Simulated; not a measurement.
**Band-structure calculation of GeF$_{2}$**

System: GeF$_{2}$ (6 atoms in the cell).
Method: DFT, r2SCAN+rVV10, plane waves, PAW, no spin polarisation.

The structure was built on a prototype by a generator. The geometry comes from this level: r2scan-rvv10. Figures and captions count atoms from 1; the log counts them from 0 in places.

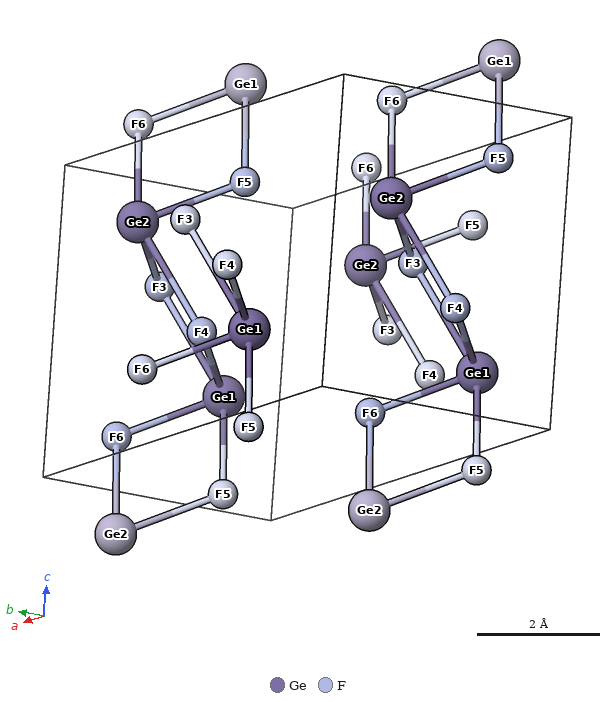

*The structure as given in the input (ball-and-stick view of the cell 2 times as large as that of the calculation, set on its symmetry axes, seen at an oblique angle; neighbours outside the cell are drawn fainter; atoms are numbered from 1 in the order of the input). An atom can appear more than once, as a periodic image.*

Near neighbours in the periodic cell (some may lie outside the picture): Ge has 4 F at 1.88 to 2.22 Å; F has 2 Ge at 1.88 to 2.22 Å.

**Input file**
```yaml
crystal:
  lattice:
    - [3.631286441, -2.3529923946, -1.0211430225]
    - [3.631286441, 2.3529923946, -1.0211430225]
    - [-5.2924048105, 0.0, 6.8572917448]
  atoms:
    - { symbol: Ge, position: [0.0371737883, 0.9628262117, 0.25] }
    - { symbol: Ge, position: [0.9628262117, 0.0371737883, 0.75] }
    - { symbol: F, position: [0.4103925688, 0.0518286555, 0.6238147424] }
    - { symbol: F, position: [0.5896074312, 0.9481713445, 0.3761852576] }
    - { symbol: F, position: [0.9481713445, 0.5896074312, 0.8761852576] }
    - { symbol: F, position: [0.0518286555, 0.4103925688, 0.1238147424] }
kpoints:
  mp_grid: { grid: [8, 8, 6] }
  band_path:
    path:
      - [0.0, 0.0, 0.0]
      - [0.3485575305, -0.3485575305, 0.0]
      - [0.6514424695, 0.3485575305, -1.0]
      - [0.5, 0.5, -1.0]
      - [0.5, 0.5, -0.5]
      - [0.6677372576, 0.3322627424, -0.5]
      - [0.3322627424, -0.3322627424, 0.5]
      - [0.0, 0.0, 0.5]
      - [0.5, 0.0, 0.0]
    npoints: 1
hamiltonian:
  xc: r2scan
  dispersion: rvv10
scf:
  occupations: { method: fermi_dirac, width: 0.03 }
  n_extra_bands: 5
output:
  forces: true
  stress: true
  eigenvalues: true
  write_density: true
  write_potential: true
  elf: true
  volumetric_format: npy
```

Machine: 2 threads of Arm Neoverse V2, 24 GiB of memory available, shared host.

Run as:
```bash
dft run input.yaml --threads 2 --pin off --max-ram 2211MiB --backend cpu --events-out ev --progress --plain --runs-dir out
```

**Log**
```
scf.n_extra_bands = 5 over 28 filled bands (N_el = 56.0): the run solves 33 bands
Engine: dft, aarch64-unknown-linux-gnu
Pseudopotentials: kind: paw
Pseudopotential: Ge, paw, valence charge 14, recommended cutoff 500 eV (meta_gga), Ge.paw
Pseudopotential: F, paw, valence charge 7, recommended cutoff 500 eV (meta_gga), F.paw
Functional definition: r2SCAN+rVV10
  parameter k0 = 0.174
  parameter k1 = 0.065
  parameter a1 = 4.9479
  exchange = r2scan_x(k0 = k0, k1 = k1, a1 = a1)
  correlation = r2scan_c + rvv10(11.95, 0.0093)
Crystal: 6 atoms, lattice volume = 91.750 Å³
Basis set: ecut = 500 eV, 2315 PW (Γ), exchange–correlation on 160×160×288 points (64 copies of the dense FFT grid, shifted against one another)
Bands: 33, of which v1, the nominal top of the filled ones, is band 28 counted from 1 (27 counted from 0)
Symmetry: 4 space group operations
Space group: C2/c (ITA 15), of the structure as read, at distance tolerance 4.5e-5 Å
k-points: 114 of 384
Non-local potential: Ge, projectors of the file, l = 0: 2, l = 1: 2, l = 2: 3, l = 3: 1
Non-local potential: F, projectors of the file, l = 0: 2, l = 1: 2, l = 2: 1
PAW form: soft (Blöchl's): semilocal exchange-correlation on the pseudo side does not see the compensation charge
rVV10 density: all electrons in the spheres
PAW frozen core: Ge, regenerated for the run's functional (the file was generated under x = pbe(κ = 0.804, μ = 0.2195149727645171), c = pbe(β = 0.06672455060314922))
PAW frozen core: F, regenerated for the run's functional (the file was generated under x = pbe(κ = 0.804, μ = 0.2195149727645171), c = pbe(β = 0.06672455060314922))
PAW one-centre angular grid: Ge, 590 points (default); XC on 160 Gauss nodes
PAW one-centre angular grid: F, 302 points (default); XC on 160 Gauss nodes
Initial density: superposition of atomic densities (neutral atoms: chi_scale 0, normalization atom), corrected by the library's trained network
Initial wavefunctions: pseudopotential atomic-orbital guess
Functional: x = r2scan, c = r2scan + rvv10(b = 11.95, C = 0.0093); τ floored in thin density (d = 2e-4 eV/Å³)
SCF iter   1: F=—  HF=-11842.244551 eV  |F-HF|=—  |Δ(HF+E_count)|=         —  Δρ=6.40e-3  dr2=2.73e-2  dr2_τ=1.32e-1  ethr=1.77e-3  ⟨swp⟩=6.3  Hψ=15038  notcnv=0
preconditioner: auto → Resta (q_TF=auto, 2.513 Å⁻¹)  ε∞=3.0  [insulator: Δε(μ)=4.201 eV  Ē_g=20.690 eV  σ=0.030 eV  W_gap=1.00  n_scr=22 (ndim 8)  ℏωp=29.0 eV  f_vac=0.157  D(μ)=0.00/eV (n_scr^D=0)  ε∞_Penn≈3.0]
SCF iter   2: F=—  HF=-11842.326825 eV  |F-HF|=—  |Δ(HF+E_count)|=   8.23e-2  Δρ=3.58e-3  dr2=9.24e-3  dr2_τ=5.55e-4  ethr=4.87e-5  ⟨swp⟩=2.1  Hψ=8335  notcnv=0  defer=114
SCF iter   3: F=—  HF=-11842.326803 eV  |F-HF|=—  |Δ(HF+E_count)|=   2.24e-5  Δρ=1.23e-3  dr2=7.08e-4  dr2_τ=7.07e-5  ethr=1.65e-5  ⟨swp⟩=2.0  Hψ=5699  notcnv=0  defer=114
SCF iter   4: F=—  HF=-11842.326790 eV  |F-HF|=—  |Δ(HF+E_count)|=   1.30e-5  Δρ=3.38e-4  dr2=7.47e-5  dr2_τ=9.51e-6  ethr=1.26e-6  ⟨swp⟩=2.0  Hψ=6828  notcnv=0  defer=114
SCF iter   5: F=—  HF=-11842.326730 eV  |F-HF|=—  |Δ(HF+E_count)|=   6.00e-5  Δρ=1.22e-4  dr2=1.16e-5  dr2_τ=7.07e-7  ethr=1.33e-7  ⟨swp⟩=2.0  Hψ=6465  notcnv=0  defer=114
SCF iter   6: F=—  HF=-11842.326735 eV  |F-HF|=—  |Δ(HF+E_count)|=   4.57e-6  Δρ=3.38e-5  dr2=1.02e-6  dr2_τ=4.26e-8  ethr=2.08e-8  ⟨swp⟩=2.0  Hψ=5244  notcnv=0  defer=114
SCF iter   7: F=-11842.326735 eV  HF=-11842.326735 eV  |F-HF|=2.26e-8  |Δ(HF+E_count)|=   2.18e-7  Δρ=1.03e-5  dr2=7.96e-8  dr2_τ=2.92e-9  ethr=1.79e-10  ⟨swp⟩=11.4  Hψ=27187  notcnv=0
SCF 1 converged in 7 iterations: F = -11842.326735 eV  dr2 = 7.96e-8
  greatest PAW one-centre occupation: 0.998 electrons in one spin orbital (limit 2), on the Ge atom at site 1 (counted from 0), in its partial waves of l = 2
```

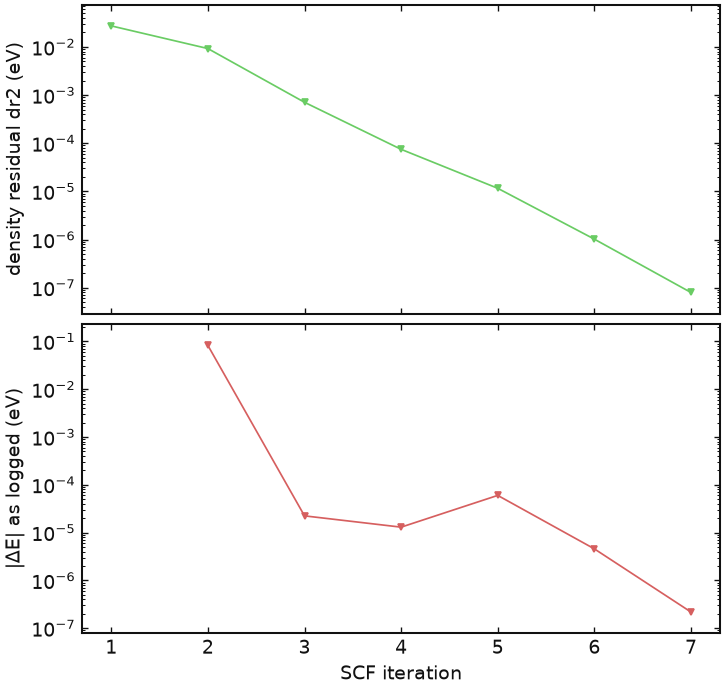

*Convergence of the self-consistent field: density residual dr2 and size of the energy change against the SCF iteration.*

The residual falls at every step.

```
NSCF: frozen V_eff on 9 k-points
SCF converged after 7 iterations
Free energy (F): -11842.326735 eV
Harris-Foulkes:  -11842.326735 eV  (|F-HF|=2.26e-8)
Internal energy: -11842.326735 eV  (E = F + TS)
E sigma→0 (E₀):  -11842.326735 eV
Fermi energy:    5.455570 eV
--- Per-component energies (eV) ---
  E_band       = -606.909047
  E_kinetic    = 1048.645926
  E_local      = -7812.668662  (includes V_loc(G=0)·N_el)
  E_nonlocal   = 1122.469720
  E_hartree    = 3248.376300
  E_xc         = -448.822950
  E_vxc        = -594.990852  (∫ρ·V_xc dr)
  E_paw        = -4869.730408  (= ΣΔE_a)
  E_vpaw       = -908.660915  (= ΣTr[D̂ρ^β])
  E_aug_tail   = 0.002698  (compensation charges beyond the density's cutoff)
  E_vtau       = 41.530520  (kinetic-family band-sum trace: ∫τ·v_τ [+ j·A + Jᵃ·Aᵃ] dr)
  E_ewald      = -4128.302261
  E_core_change = -2.297098  (= ΣΔE_core)
  E_smearing   = -0.000000  (= −TS)
  E_closure    = 0.000000  (closes the sum)
  Σ components = -11842.326735   (vs F -11842.326735, Δ=0.00e0)
--- Forces (eV/Å), atoms counted from 1 ---
  atom   1  Ge    -0.00000000     0.00424650     0.00000000
  atom   2  Ge     0.00000000    -0.00424650    -0.00000000
  atom   3  F     -0.00266826     0.00182641     0.00134404
  atom   4  F      0.00266826    -0.00182641    -0.00134404
  atom   5  F      0.00266826     0.00182641    -0.00134404
  atom   6  F     -0.00266826    -0.00182641     0.00134404
  max |Σ_I F_I| component: 8.67e-19 eV/Å
--- Stress (GPa, compression-positive) ---
        0.046521      -0.000000      -0.002707
       -0.000000       0.048328       0.000000
       -0.002708       0.000000       0.031443
  P = ⅓ Tr σ = 0.0421 GPa (0.421 kbar)
--- Band table (eV; the first three rows and the last of 114) ---
  k-point 0: bands = ["-21.5702", "-21.5160", "-21.3946", "-21.3535", "-20.6733", "-20.6555", "-20.6405", "-20.5935", "-20.5659", "-20.5367", "-20.5094", "-19.7757", "-19.7128", "-19.6425", "-4.8334", "-3.7287", "-2.8008", "-2.3164", "-1.6265", "-1.2444", "-0.8344", "-0.5068", "-0.4432", "-0.2156", "-0.0901", "0.2641", "0.3269", "3.3566", "8.2314", "9.1004", "10.5902", "10.7347", "11.0378"]
  k-point 1: bands = ["-21.5662", "-21.5200", "-21.3842", "-21.3504", "-20.6695", "-20.6561", "-20.6324", "-20.5940", "-20.5575", "-20.5364", "-20.5044", "-19.9314", "-19.6281", "-19.6156", "-4.7349", "-3.7580", "-2.7185", "-2.2799", "-1.8204", "-1.1553", "-0.9560", "-0.5438", "-0.5149", "-0.1136", "-0.0515", "0.0626", "0.6257", "3.1098", "8.3713", "9.2070", "10.2033", "10.8792", "11.0242"]
  k-point 2: bands = ["-21.5562", "-21.5303", "-21.3624", "-21.3452", "-20.6642", "-20.6578", "-20.6138", "-20.5960", "-20.5402", "-20.5356", "-20.4621", "-20.1409", "-19.5934", "-19.5603", "-4.4726", "-3.8818", "-2.5378", "-2.1433", "-2.1218", "-1.3227", "-0.9363", "-0.6195", "-0.5846", "-0.2573", "0.0066", "0.0888", "1.1299", "2.5118", "8.6984", "9.4617", "9.6964", "10.4814", "11.5229"]
  k-point 113: bands = ["-21.5122", "-21.5122", "-21.3197", "-21.3197", "-20.6588", "-20.6588", "-20.5988", "-20.5988", "-20.5387", "-20.5387", "-20.2680", "-20.2680", "-19.6900", "-19.6900", "-4.8379", "-4.8379", "-2.1283", "-2.1283", "-1.5781", "-1.5781", "-0.8522", "-0.8522", "-0.1522", "-0.1522", "0.1427", "0.1427", "2.3123", "2.3123", "8.7263", "8.7263", "9.8382", "9.8382", "11.4737"]
```

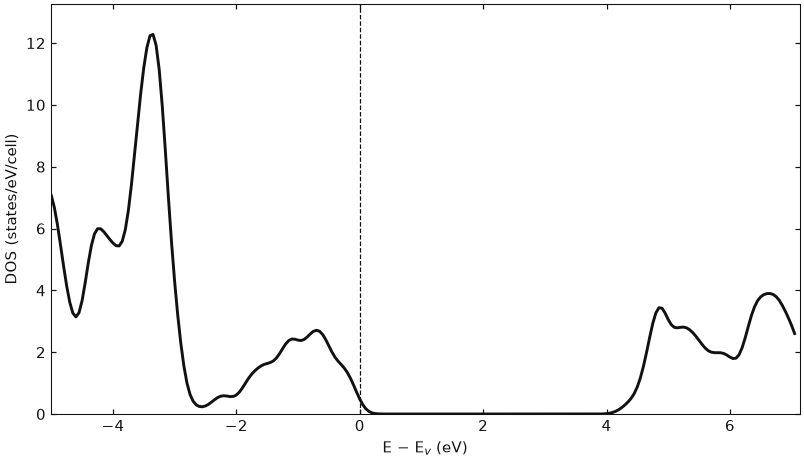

*Density of states (the curve is built from the levels of the k mesh with Gaussians 0.3 eV wide, which also blur the band edges), with energies from the valence-band top.*

There is a gap of 4.18 eV on the k-point mesh. Small ripples come from the finite k-point mesh.

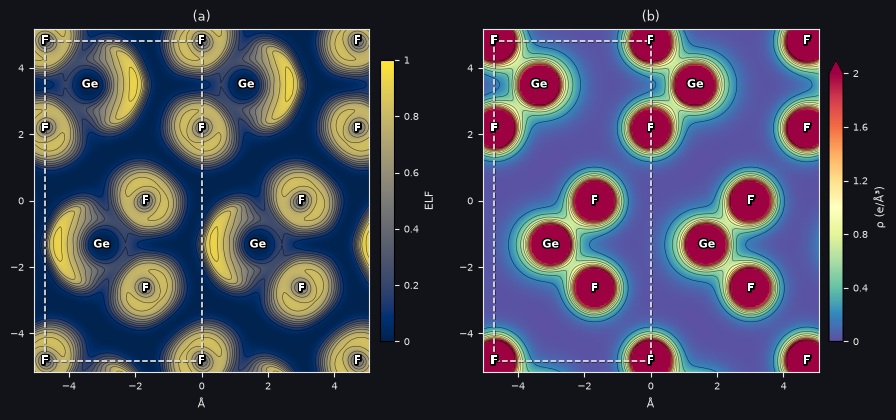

*(a) electron localisation function; (b) valence charge density (pseudo) on the (101) plane of the conventional cell.*

Atoms in the plane: Ge and F. Ge–F (1.88 Å): ρ is about 0.72 e/Å³ halfway; the ELF is about 0.30 at the midpoint. Away from the nuclei the density in this plane falls to 0.01 e/Å³ at its lowest. The fields are those of the smooth PAW valence density.

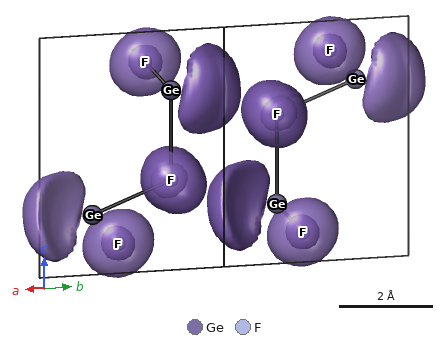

*Isosurface of the electron localisation function at 0.75 (purple), seen along [110]. Core shells and regions of very low density are left out. Sticks mark near contacts. The outline is the cell set on symmetry axes.*

Profiles from the grid: Ge–F (1.88 Å): the ELF is about 0.30 at the midpoint.

**Key numbers**

- outcome: converged
- space group (tolerance 0.01 Å): C2/c (15)
- electrons treated: 56
- free energy: −11842.3267 eV
- Fermi energy: 5.456 eV
- gap on the k-point mesh: 4.18 eV
- pressure: 0.04 GPa
- largest force (length of the vector): 0.004 eV/Å
- wall time: 38 s (CPU time 74 s)
- peak memory: 1.1 GiB
